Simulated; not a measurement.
# What a change does: single-point calculation on SiC

System: SiC (P6₃mc, 4 atoms in the cell).
Method of run A: DFT, r2SCAN, plane waves, PAW, no spin polarisation.

The structure was made by a generator, so it may or may not be a known phase. Text and figures count atoms from 1; the logs count them from 0 in places.

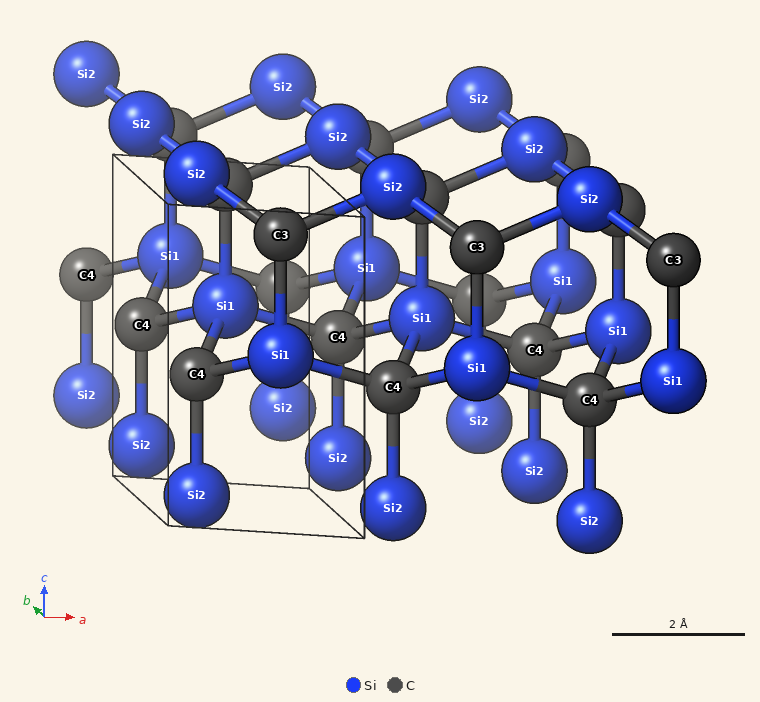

The structure as given in the input (ball-and-stick view of the cell of the calculation, repeated 3 × 3 × 1, seen slightly off an axis; atoms are numbered from 1 in the order of the input). Near neighbours in the crystal (not all of them lie inside the picture): Si has 4 C at 1.89 to 1.91 Å; C has 4 Si at 1.89 to 1.91 Å.

Input, run A:
```yaml
crystal:
  lattice:
    - [3.0918546585, 0.0, 0.0]
    - [-1.5459273292, 2.6776246791, 0.0]
    - [0.0, 0.0, 5.0743103156]
  atoms:
    - { symbol: Si, position: [0.6666666667, 0.3333333333, 0.5045786478] }
    - { symbol: Si, position: [0.3333333333, 0.6666666667, 0.0045786478] }
    - { symbol: C, position: [0.6666666667, 0.3333333333, 0.8804213422] }
    - { symbol: C, position: [0.3333333333, 0.6666666667, 0.3804213422] }
basis:
  ecutwfc: 500
kpoints:
  mp_grid: { grid: [12, 12, 6] }
hamiltonian:
  xc: r2scan
scf:
  occupations: { method: gaussian, width: 0.02 }
  convergence: { dr2_threshold: 1.0e-09 }
output:
  forces: true
  eigenvalues: true
  stress: true
accuracy: high
```

Command:
```bash
dft run input.yaml --threads 1 --pin off --max-ram 2560MiB --backend cpu --events-out ev --progress --plain --runs-dir out
```

Hardware: 1 thread of AMD EPYC (Zen 3), 176 GiB of memory available, shared host.

Output, shortened to warnings, some set-up lines, iterations and results (run A):
```
Warning: output.stress: scf.convergence.dr2_threshold = 1e-9 eV is looser than the 4e-10 eV advised for a printed stress (1e-10 eV for each atom of the cell: 4). What an SCF threshold leaves in a stress goes as its square root, and in the free energy as the threshold itself, and one threshold admits the most on a small cell: of the crystals measured, under no hybrid functional and no lock of the …
Basis set: ecut = 500 eV, 1099 PW (Γ), exchange–correlation on 135×135×225 points (125 copies of the dense FFT grid, shifted against one another)
Symmetry: 12 space group operations
k-points: 76 of 864 (time reversal used)
Initial density: superposition of atomic densities (neutral atoms: chi_scale 0, normalization atom), corrected by the library's trained network
[...]
SCF iter   1: F=—  HF=-1782.558119 eV  |F-HF|=—  |Δ(HF+E_count)|=         —  Δρ=5.83e-3  dr2=9.04e-3  dr2_τ=3.72e-1  ethr=1.77e-3  ⟨swp⟩=6.0  Hψ=6363  notcnv=0
SCF iter   2: F=—  HF=-1782.644576 eV  |F-HF|=—  |Δ(HF+E_count)|=   8.65e-2  Δρ=3.97e-3  dr2=3.58e-3  dr2_τ=6.38e-5  ethr=5.65e-5  ⟨swp⟩=3.0  Hψ=2685  notcnv=0
SCF iter   3: F=—  HF=-1782.644464 eV  |F-HF|=—  |Δ(HF+E_count)|=   1.12e-4  Δρ=1.33e-3  dr2=6.85e-4  dr2_τ=1.11e-5  ethr=2.24e-5  ⟨swp⟩=2.0  Hψ=1788  notcnv=0
SCF iter   4: F=—  HF=-1782.644492 eV  |F-HF|=—  |Δ(HF+E_count)|=   2.77e-5  Δρ=2.30e-4  dr2=1.37e-5  dr2_τ=3.97e-6  ethr=4.28e-6  ⟨swp⟩=2.0  Hψ=1554  notcnv=0
SCF iter   5: F=—  HF=-1782.644488 eV  |F-HF|=—  |Δ(HF+E_count)|=   3.45e-6  Δρ=7.11e-5  dr2=1.23e-6  dr2_τ=4.51e-8  ethr=8.59e-8  ⟨swp⟩=2.0  Hψ=1426  notcnv=0
SCF iter   6: F=—  HF=-1782.644490 eV  |F-HF|=—  |Δ(HF+E_count)|=   2.18e-6  Δρ=1.85e-5  dr2=8.78e-8  dr2_τ=1.17e-9  ethr=7.67e-9  ⟨swp⟩=2.0  Hψ=1520  notcnv=0
SCF iter   7: F=—  HF=-1782.644490 eV  |F-HF|=—  |Δ(HF+E_count)|=   2.60e-8  Δρ=4.02e-6  dr2=5.03e-9  dr2_τ=5.22e-11  ethr=5.48e-10  ⟨swp⟩=2.0  Hψ=1520  notcnv=0
SCF iter   8: F=-1782.644490 eV  HF=-1782.644490 eV  |F-HF|=1.14e-11  |Δ(HF+E_count)|=  9.84e-10  Δρ=4.56e-7  dr2=7.94e-11  dr2_τ=9.17e-13  ethr=6.25e-12  ⟨swp⟩=4.9  Hψ=3290  …
SCF 1 converged in 8 iterations: F = -1782.644490 eV  dr2 = 7.94e-11
SCF converged after 8 iterations
Free energy (F): -1782.644490 eV
Harris-Foulkes:  -1782.644490 eV  (|F-HF|=1.14e-11)
Internal energy: -1782.644490 eV  (E = F + TS)
E sigma→0 (E₀):  -1782.644490 eV
Fermi energy:    10.663173 eV
--- Per-component energies (eV) ---
  E_band       = 48.669499
  E_kinetic    = 270.461923
  E_local      = -210.814969  (includes V_loc(G=0)·N_el)
  E_nonlocal   = 100.268835
  E_hartree    = 66.152283
  E_xc         = -202.183263
  E_vxc        = -236.554303  (∫ρ·V_xc dr)
  E_paw        = -1240.420716  (= ΣΔE_a)
  E_vpaw       = -18.110454  (= ΣTr[D̂ρ^β])
  E_aug_tail   = 0.000017  (compensation charges beyond the density's cutoff)
  E_vtau       = 11.113788  (kinetic-family band-sum trace: ∫τ·v_τ [+ j·A + Jᵃ·Aᵃ] dr)
  E_ewald      = -565.906186
  E_core_change = -0.202413  (= ΣΔE_core)
  E_smearing   = -0.000000  (= −TS)
  E_closure    = -0.000000  (closes the sum)
  Σ components = -1782.644490   (vs F -1782.644490, Δ=0.00e0)
--- Forces (eV/Å), atoms counted from 1 ---
  atom   1  Si    -0.00000000     0.00000000    -0.00064591
  atom   2  Si     0.00000000    -0.00000000    -0.00064591
  atom   3  C      0.00000000     0.00000000     0.00064578
  atom   4  C      0.00000000    -0.00000000     0.00064578
  max |Σ_I F_I| component: 2.62e-7 eV/Å
--- Stress (GPa, compression-positive) ---
       -3.571659      -0.000000       0.000000
       -0.000000      -3.571659       0.000000
        0.000000       0.000000      -3.378763
  P = ⅓ Tr σ = -3.5074 GPa (-35.074 kbar)
```

The input of run B differs as follows (lines with − go, lines with + come):
```diff
-    - [3.0918546585, 0.0, 0.0]
-    - [-1.5459273292, 2.6776246791, 0.0]
-    - [0.0, 0.0, 5.0743103156]
+    - [3.1224690718, 0.0, 0.0]
+    - [-1.5612345359, 2.7041375387, 0.0]
+    - [0.0, 0.0, 5.1245542794]
-basis:
-  ecutwfc: 500
-  convergence: { dr2_threshold: 1.0e-09 }
-accuracy: high
```

How does run B compare with run A?

With the same functional and potentials, run B lies 12.9 meV per atom higher (other lines of the input change too). The gap on the mesh goes from 2.68 to 2.72 eV. The pressure goes from −3.51 to −9.48 GPa. The volume per atom goes from 10.50 to 10.82 Å³. The SCF takes 6 iterations against 8.

Output, shortened to warnings, some set-up lines, iterations and results (run B):
```
Basis set: ecut = 500 eV, 1099 PW (Γ), exchange–correlation on 96×96×160 points (64 copies of the dense FFT grid, shifted against one another)
Symmetry: 12 space group operations
k-points: 76 of 864 (time reversal used)
Initial density: superposition of atomic densities (neutral atoms: chi_scale 0, normalization atom), corrected by the library's trained network
[...]
SCF iter   1: F=—  HF=-1782.512645 eV  |F-HF|=—  |Δ(HF+E_count)|=         —  Δρ=5.80e-3  dr2=8.95e-3  dr2_τ=3.40e-1  ethr=1.77e-3  ⟨swp⟩=6.0  Hψ=6396  notcnv=0
SCF iter   2: F=—  HF=-1782.593009 eV  |F-HF|=—  |Δ(HF+E_count)|=   8.04e-2  Δρ=3.88e-3  dr2=3.59e-3  dr2_τ=6.18e-5  ethr=5.59e-5  ⟨swp⟩=3.0  Hψ=2674  notcnv=0
SCF iter   3: F=—  HF=-1782.592898 eV  |F-HF|=—  |Δ(HF+E_count)|=   1.11e-4  Δρ=1.47e-3  dr2=9.78e-4  dr2_τ=1.90e-5  ethr=2.25e-5  ⟨swp⟩=2.0  Hψ=1812  notcnv=0
SCF iter   4: F=—  HF=-1782.592843 eV  |F-HF|=—  |Δ(HF+E_count)|=   5.46e-5  Δρ=3.29e-4  dr2=2.26e-5  dr2_τ=6.42e-6  ethr=6.11e-6  ⟨swp⟩=2.0  Hψ=1571  notcnv=0
SCF iter   5: F=—  HF=-1782.592844 eV  |F-HF|=—  |Δ(HF+E_count)|=   7.81e-7  Δρ=9.66e-5  dr2=2.60e-6  dr2_τ=6.23e-8  ethr=1.41e-7  ⟨swp⟩=2.6  Hψ=1559  notcnv=0
SCF iter   6: F=-1782.592845 eV  HF=-1782.592845 eV  |F-HF|=1.19e-8  |Δ(HF+E_count)|=   7.63e-7  Δρ=1.62e-5  dr2=7.21e-8  dr2_τ=9.61e-10  ethr=6.25e-10  ⟨swp⟩=3.1  Hψ=3981  …
SCF 1 converged in 6 iterations: F = -1782.592845 eV  dr2 = 7.21e-8
SCF converged after 6 iterations
Free energy (F): -1782.592845 eV
Harris-Foulkes:  -1782.592845 eV  (|F-HF|=1.19e-8)
Internal energy: -1782.592845 eV  (E = F + TS)
E sigma→0 (E₀):  -1782.592845 eV
Fermi energy:    10.317631 eV
--- Per-component energies (eV) ---
  E_band       = 44.090247
  E_kinetic    = 267.247993
  E_local      = -214.271172  (includes V_loc(G=0)·N_el)
  E_nonlocal   = 99.542073
  E_hartree    = 66.681976
  E_xc         = -201.082185
  E_vxc        = -235.043286  (∫ρ·V_xc dr)
  E_paw        = -1240.151405  (= ΣΔE_a)
  E_vpaw       = -17.813738  (= ΣTr[D̂ρ^β])
  E_aug_tail   = 0.000016  (compensation charges beyond the density's cutoff)
  E_vtau       = 11.062569  (kinetic-family band-sum trace: ∫τ·v_τ [+ j·A + Jᵃ·Aᵃ] dr)
  E_ewald      = -560.357729
  E_core_change = -0.202413  (= ΣΔE_core)
  E_smearing   = -0.000000  (= −TS)
  E_closure    = -0.000000  (closes the sum)
  Σ components = -1782.592845   (vs F -1782.592845, Δ=0.00e0)
--- Forces (eV/Å), atoms counted from 1 ---
  atom   1  Si     0.00000000     0.00000000    -0.00557421
  atom   2  Si    -0.00000000    -0.00000000    -0.00557421
  atom   3  C      0.00000000     0.00000000     0.00554410
  atom   4  C     -0.00000000    -0.00000000     0.00554410
  max |Σ_I F_I| component: 6.02e-5 eV/Å
--- Stress (GPa, compression-positive) ---
       -9.591912      -0.000000       0.000000
        0.000000      -9.591912       0.000000
        0.000000       0.000000      -9.242755
  P = ⅓ Tr σ = -9.4755 GPa (-94.755 kbar)
```

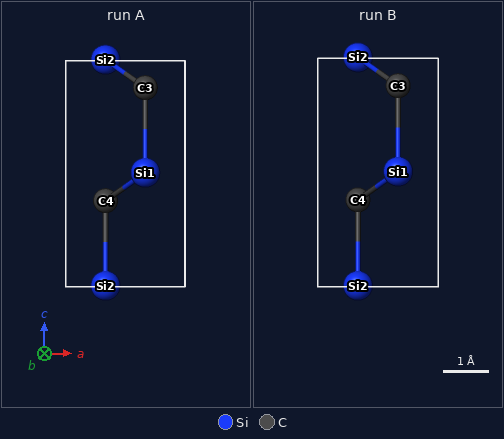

The two input geometries at one scale (ball-and-stick view of the cell of the calculation, along the b axis). No atom moves by more than 0.005 Å relative to the cell. The drawn cell changes as follows: a = b 3.092 → 3.122 Å (+1.0 %), c 5.074 → 5.125 Å (+1.0 %); the volume changes by +3.0 %. Among the contacts that change: Si1–C3 1.907 → 1.926 Å, Si1–C4 1.893 → 1.912 Å.

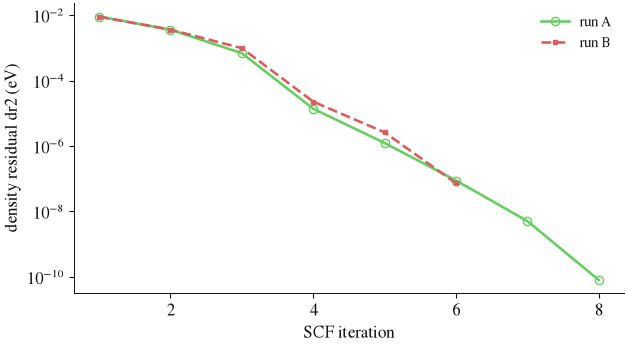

Convergence of the two runs: density residual dr2 against the SCF iteration. Run A takes 8 iterations in all, and run B takes 6.

The two runs side by side:

| quantity | run A | run B |
| --- | --- | --- |
| outcome | converged | converged |
| free energy per atom (eV) | −445.6611 | −445.6482 |
| gap on the mesh (eV) | 2.68 | 2.72 |
| pressure (GPa) | −3.51 | −9.48 |
| volume per atom (Å³) | 10.50 | 10.82 |
| largest force (eV/Å) | 0.001 | 0.006 |
| SCF iterations | 8 | 6 |
| irreducible k-points | 76 | 76 |
| plane waves at Γ | 1099 | 1099 |
| wall time (shared host) | 11 s | 9.5 s |

For run A: Warnings: the SCF threshold is looser than advised for the printed stress. For run B: The cell is under a tension of 9.5 GPa at this level, so it is not at its equilibrium volume.
